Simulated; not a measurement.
## Run report: BN, geometry relaxation (part 3 of 3)

Continued. System: BN (P1, 8 atoms in the cell). Method: DFT, PBEsol, plane waves, PAW, no spin polarisation; cutoff 420 eV, 8×8×4 k-mesh, Fermi–Dirac smearing of 0.05 eV. The structure was built on a prototype by a generator.

Geometry of the input (Å; fractional positions):
```
2.4864  0.0250  -0.0262
-2.4430  4.2847  0.0655
-0.0423  0.0366  3.9895
B  -0.0164  -0.0206  -0.0321
B  0.1159  0.0636  0.5159
N  0.2928  0.3070  0.2176
N  0.6506  0.1744  0.8019
B  -0.0221  0.4962  -0.0240
B  -0.0728  0.4688  0.5336
N  0.3429  0.8088  0.2639
N  0.6756  0.6843  0.7084
```

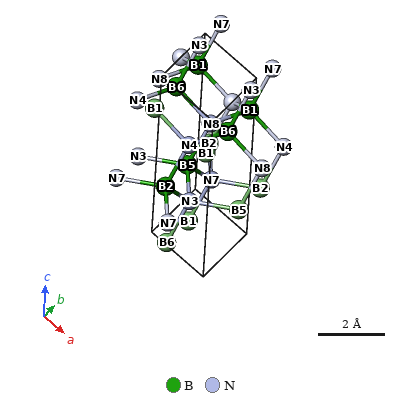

*The geometry at step 17 of the log (ball-and-stick view of the cell of the calculation, seen slightly off an axis; neighbours outside the cell are drawn fainter; atoms are numbered from 1 in the order of the input).*

Trajectory as extended XYZ, continued
```
8
Lattice="2.4179 -0.0048 -0.5013 -2.4355 4.4020 0.5584 -0.7950 0.0540 4.8568" Properties=species:S:1:pos:R:3:forces:R:3 step=10 energy=-2131.56938 pressure_GPa=0.32
B     0.3420   -0.2701   -0.9415   -0.8826   0.3647   0.8104
B    -0.0988    0.2476    1.5502   -0.8475   0.1593  -0.5781
N    -0.3149    1.6965    1.1709    1.5919  -0.5993   0.0944
N     0.5968    0.5267    3.2029    0.4409  -1.1467  -0.5288
B    -1.5046    2.4013    1.3578   -0.9521   1.5800   0.5000
B    -1.8135    2.0102    3.8372   -0.4261   0.0020   0.4933
N    -1.4819    3.9257    1.3497    0.3177   0.2013  -0.2706
N    -0.6073    2.7422    3.6514    0.7578  -0.5614  -0.5204
8
Lattice="2.4101 -0.0010 -0.6079 -2.4235 4.3915 0.6235 -0.9657 0.0176 4.8217" Properties=species:S:1:pos:R:3:forces:R:3 step=11 energy=-2132.13549 pressure_GPa=-0.29
B     0.3584   -0.3344   -0.9308   -0.2060   0.0099   0.6509
B    -0.1433    0.3130    1.4994   -0.1481   0.2455   0.3917
N    -0.3179    1.7657    1.1172    0.2586  -0.1655  -0.4999
N     0.4466    0.4050    3.1025   -0.3071  -0.4736  -0.8054
B    -1.5069    2.5028    1.4634    0.3375   0.0370   0.9845
B    -1.9445    1.8806    3.9234    0.5236   0.3045   0.9199
N    -1.5095    3.9907    1.3247   -0.2888   0.2071  -0.8112
N    -0.7542    2.6237    3.5584   -0.1696  -0.1648  -0.8307
8
Lattice="2.4087 0.0063 -0.7008 -2.4112 4.3881 0.6821 -1.1152 -0.0121 4.7507" Properties=species:S:1:pos:R:3:forces:R:3 step=12 energy=-2132.80367 pressure_GPa=-3.17
B     0.3503   -0.3930   -0.9192    0.5663  -0.1026   0.1403
B    -0.1544    0.3873    1.4350   -0.5921  -0.7457   0.7047
N    -0.3146    1.8221    1.0306   -1.8775   0.4878  -2.1678
N     0.2996    0.2918    2.9668   -0.4944   1.1419  -0.4136
B    -1.4951    2.6051    1.6241    2.3749  -1.4457   2.4154
B    -2.0523    1.7732    4.0190    2.2044   0.0676   2.1348
N    -1.5324    4.0450    1.2752   -0.2749   0.4158  -0.7967
N    -0.8850    2.5314    3.4070   -1.9068   0.1809  -2.0173
8
Lattice="2.4062 0.0088 -0.7484 -2.4056 4.3959 0.7114 -1.1922 -0.0273 4.6588" Properties=species:S:1:pos:R:3:forces:R:3 step=13 energy=-2133.43438 pressure_GPa=0.18
B     0.3496   -0.4221   -0.9206    0.4469  -0.3179   0.0521
B    -0.1607    0.4319    1.3731   -1.0433  -1.3456   0.5278
N    -0.3292    1.8550    0.9284   -1.9569   0.8266  -1.2516
N     0.2133    0.2398    2.8543    0.1748   2.0293   0.1412
B    -1.4662    2.6615    1.7684    1.7345  -2.3287  -0.1720
B    -2.0922    1.7122    4.0881    2.0252   1.0462   0.5677
N    -1.5446    4.0817    1.2268    0.0002  -0.2276   0.1965
N    -0.9719    2.4855    3.2394   -1.3814   0.3177  -0.0616
8
Lattice="2.3960 0.0041 -0.6668 -2.4018 4.3831 0.6648 -1.0619 0.0040 4.6186" Properties=species:S:1:pos:R:3:forces:R:3 step=14 energy=-2134.17578 pressure_GPa=2.12
B     0.3397   -0.3776   -0.9042    0.0860   0.1012  -0.1113
B    -0.1867    0.3621    1.4027   -0.0254  -0.2283  -0.0633
N    -0.3531    1.8116    0.8904    0.1476  -0.0138   0.0498
N     0.3193    0.3702    2.8758   -0.0554  -0.0925  -0.0261
B    -1.3897    2.5454    1.7269   -0.0815   0.1084   0.0786
B    -1.9185    1.8226    4.0351   -0.1440  -0.1226   0.1357
N    -1.5468    4.0007    1.2334   -0.1046   0.1043  -0.1321
N    -0.8858    2.5567    3.1993    0.1772   0.1432   0.0687
8
Lattice="2.3994 0.0036 -0.6806 -2.4064 4.3944 0.6784 -1.0841 0.0040 4.6310" Properties=species:S:1:pos:R:3:forces:R:3 step=15 energy=-2134.18590 pressure_GPa=-0.22
B     0.3480   -0.3758   -0.9137   -0.0222  -0.0097  -0.0020
B    -0.1955    0.3572    1.4015   -0.0180   0.0011  -0.0068
N    -0.3556    1.8166    0.8987    0.0111  -0.0174   0.0062
N     0.3045    0.3678    2.8746    0.0179   0.0171  -0.0013
B    -1.3987    2.5543    1.7405   -0.0138   0.0078  -0.0026
B    -1.9397    1.8253    4.0565   -0.0105  -0.0026  -0.0028
N    -1.5590    4.0136    1.2380    0.0197  -0.0048   0.0058
N    -0.8988    2.5652    3.2137    0.0159   0.0084   0.0034
8
Lattice="2.3989 0.0034 -0.6793 -2.4061 4.3954 0.6770 -1.0820 0.0039 4.6281" Properties=species:S:1:pos:R:3:forces:R:3 step=16 energy=-2134.18615 pressure_GPa=0.04
B     0.3470   -0.3758   -0.9131    0.0026   0.0016  -0.0035
B    -0.1953    0.3570    1.4005    0.0018  -0.0007  -0.0022
N    -0.3551    1.8161    0.8982   -0.0021   0.0025   0.0022
N     0.3061    0.3687    2.8730   -0.0022  -0.0029   0.0031
B    -1.3984    2.5547    1.7390    0.0026  -0.0017  -0.0027
B    -1.9381    1.8259    4.0534    0.0024   0.0003  -0.0015
N    -1.5581    4.0138    1.2367   -0.0025   0.0025   0.0021
N    -0.8970    2.5664    3.2115   -0.0021  -0.0016   0.0023
8
Lattice="2.3989 0.0034 -0.6795 -2.4062 4.3956 0.6771 -1.0823 0.0039 4.6284" Properties=species:S:1:pos:R:3:forces:R:3 step=17 energy=-2134.18612 pressure_GPa=-0.00
B     0.3471   -0.3758   -0.9132   -0.0003  -0.0004   0.0001
B    -0.1953    0.3571    1.4006   -0.0004  -0.0001  -0.0001
N    -0.3552    1.8162    0.8983    0.0004  -0.0004   0.0000
N     0.3059    0.3685    2.8733    0.0004   0.0004  -0.0001
B    -1.3984    2.5548    1.7391   -0.0003   0.0004   0.0001
B    -1.9383    1.8259    4.0537   -0.0004   0.0000   0.0002
N    -1.5583    4.0140    1.2368    0.0003   0.0001   0.0000
N    -0.8972    2.5663    3.2118    0.0003   0.0000  -0.0002
8
Lattice="2.3989 0.0034 -0.6795 -2.4062 4.3956 0.6771 -1.0823 0.0039 4.6284" Properties=species:S:1:pos:R:3:forces:R:3 step=18 energy=-2135.03363 pressure_GPa=12.36
B     0.3471   -0.3758   -0.9132    0.0539   0.0088  -0.0771
B    -0.1953    0.3571    1.4006    0.0519  -0.0083  -0.0734
N    -0.3552    1.8162    0.8983   -0.0512   0.0311   0.0704
N     0.3059    0.3685    2.8733   -0.0546  -0.0320   0.0799
B    -1.3984    2.5548    1.7391    0.0519  -0.0079  -0.0733
B    -1.9383    1.8259    4.0537    0.0539   0.0091  -0.0770
N    -1.5583    4.0140    1.2368   -0.0513   0.0316   0.0705
N    -0.8972    2.5663    3.2118   -0.0546  -0.0324   0.0799
8
Lattice="2.4242 0.0035 -0.7362 -2.4319 4.3988 0.7325 -1.1725 0.0025 4.7450" Properties=species:S:1:pos:R:3:forces:R:3 step=19 energy=-2135.19446 pressure_GPa=1.22
B     0.3693   -0.3768   -0.9408   -0.0004   0.0021  -0.0244
B    -0.2183    0.3580    1.4305    0.0048  -0.0014  -0.0043
N    -0.3772    1.8241    0.9250    0.0012   0.0019   0.0286
N     0.2513    0.3611    2.9311   -0.0051  -0.0008   0.0042
B    -1.4342    2.5574    1.7969    0.0043  -0.0020  -0.0091
B    -2.0191    1.8251    4.1705   -0.0013   0.0009  -0.0281
N    -1.5931    4.0234    1.2913    0.0009   0.0028   0.0248
N    -0.9646    2.5606    3.2973   -0.0043  -0.0036   0.0083
8
Lattice="2.4286 0.0036 -0.7466 -2.4362 4.3970 0.7426 -1.1890 0.0023 4.7627" Properties=species:S:1:pos:R:3:forces:R:3 step=20 energy=-2135.19654 pressure_GPa=-0.09
B     0.3730   -0.3767   -0.9455    0.0024   0.0010   0.0019
B    -0.2228    0.3579    1.4351    0.0019  -0.0012   0.0018
N    -0.3808    1.8241    0.9297   -0.0022   0.0007  -0.0019
N     0.2415    0.3601    2.9391   -0.0022  -0.0010  -0.0017
B    -1.4409    2.5564    1.8065    0.0024  -0.0013   0.0014
B    -2.0342    1.8241    4.1885    0.0022   0.0012   0.0020
N    -1.5989    4.0226    1.3010   -0.0024   0.0010  -0.0018
N    -0.9766    2.5586    3.3104   -0.0021  -0.0003  -0.0017
8
Lattice="2.4279 0.0035 -0.7464 -2.4356 4.3979 0.7424 -1.1886 0.0023 4.7619" Properties=species:S:1:pos:R:3:forces:R:3 step=21 energy=-2135.19665 pressure_GPa=0.01
B     0.3729   -0.3767   -0.9453   -0.0003   0.0001  -0.0003
B    -0.2227    0.3579    1.4350   -0.0003  -0.0002  -0.0001
N    -0.3808    1.8243    0.9295    0.0003   0.0000   0.0003
N     0.2414    0.3602    2.9386    0.0002  -0.0001   0.0001
B    -1.4405    2.5568    1.8062   -0.0002  -0.0001  -0.0001
B    -2.0335    1.8245    4.1878   -0.0002   0.0001  -0.0003
N    -1.5986    4.0232    1.3007    0.0002   0.0001   0.0002
N    -0.9764    2.5591    3.3098    0.0002   0.0000   0.0002
8
Lattice="2.4279 0.0035 -0.7464 -2.4356 4.3979 0.7424 -1.1886 0.0023 4.7619" Properties=species:S:1:pos:R:3:forces:R:3 step=22 energy=-2135.21016 pressure_GPa=0.20
B     0.3729   -0.3767   -0.9453   -0.0028  -0.0015   0.0001
B    -0.2227    0.3579    1.4350   -0.0026   0.0015   0.0006
N    -0.3808    1.8243    0.9295    0.0027  -0.0015  -0.0002
N     0.2414    0.3602    2.9386    0.0027   0.0015  -0.0006
B    -1.4405    2.5568    1.8062   -0.0025   0.0015   0.0005
B    -2.0335    1.8245    4.1878   -0.0027  -0.0016   0.0002
N    -1.5986    4.0232    1.3007    0.0026  -0.0014  -0.0002
N    -0.9764    2.5591    3.3098    0.0026   0.0015  -0.0005
8
Lattice="2.4284 0.0036 -0.7479 -2.4361 4.3975 0.7439 -1.1911 0.0023 4.7650" Properties=species:S:1:pos:R:3:forces:R:3 step=23 energy=-2135.21008 pressure_GPa=0.01
B     0.3734   -0.3767   -0.9460   -0.0001   0.0001  -0.0001
B    -0.2234    0.3579    1.4358   -0.0001  -0.0001  -0.0001
N    -0.3813    1.8242    0.9302    0.0000   0.0000   0.0001
N     0.2400    0.3601    2.9400    0.0000   0.0001   0.0001
B    -1.4414    2.5567    1.8077    0.0000  -0.0001  -0.0001
B    -2.0357    1.8243    4.1909    0.0000   0.0001  -0.0001
N    -1.5993    4.0230    1.3021    0.0001   0.0000   0.0002
N    -0.9781    2.5589    3.3120    0.0000   0.0000   0.0001
8
Lattice="2.4284 0.0036 -0.7479 -2.4361 4.3975 0.7439 -1.1911 0.0023 4.7650" Properties=species:S:1:pos:R:3:forces:R:3 step=24 energy=-2135.21019 pressure_GPa=0.00
B     0.3734   -0.3767   -0.9460   -0.0001   0.0001  -0.0002
B    -0.2234    0.3579    1.4358   -0.0001  -0.0001  -0.0001
N    -0.3813    1.8242    0.9302    0.0000   0.0000   0.0001
N     0.2400    0.3601    2.9400    0.0001   0.0001   0.0001
B    -1.4414    2.5567    1.8077    0.0000  -0.0001  -0.0001
B    -2.0357    1.8243    4.1909    0.0000   0.0001  -0.0001
N    -1.5993    4.0230    1.3021    0.0001   0.0000   0.0002
N    -0.9781    2.5589    3.3120    0.0000   0.0000   0.0001
```

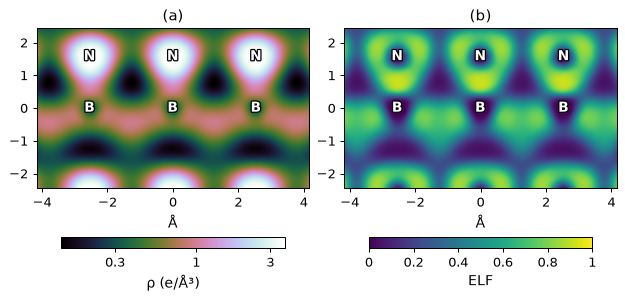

*(a) valence electron density; (b) electron localisation function on the (010) plane of the calculation cell.*

Atoms in the plane: B and N. Away from the nuclei the density in this plane falls to 0.14 e/Å³ at its lowest. The fields are those of the smooth PAW valence density.

Summary

- outcome: converged
- space group (tolerance 0.01 Å): P1 (1) → P6₃mc (186)
- electrons treated: 32
- free energy: −2135.2102 eV
- Fermi energy: 14.026 eV
- gap on the k-point mesh: 5.29 eV
- pressure: 0.00 GPa
- final volume: 47.01 Å³
- largest force (length of the vector) at the end: under 0.001 eV/Å
- final cell: a = 2.541 Å, b = 5.082 Å, c = 4.912 Å, α = 75.01°, β = 121.15°, γ = 120.00°
- hardware: 2 threads of Intel Xeon @ 2.50GHz (Skylake/Cascade Lake), 189 GiB of memory available, shared host
- wall time: 6 min (CPU time 10 min)
- peak memory: 0.49 GiB
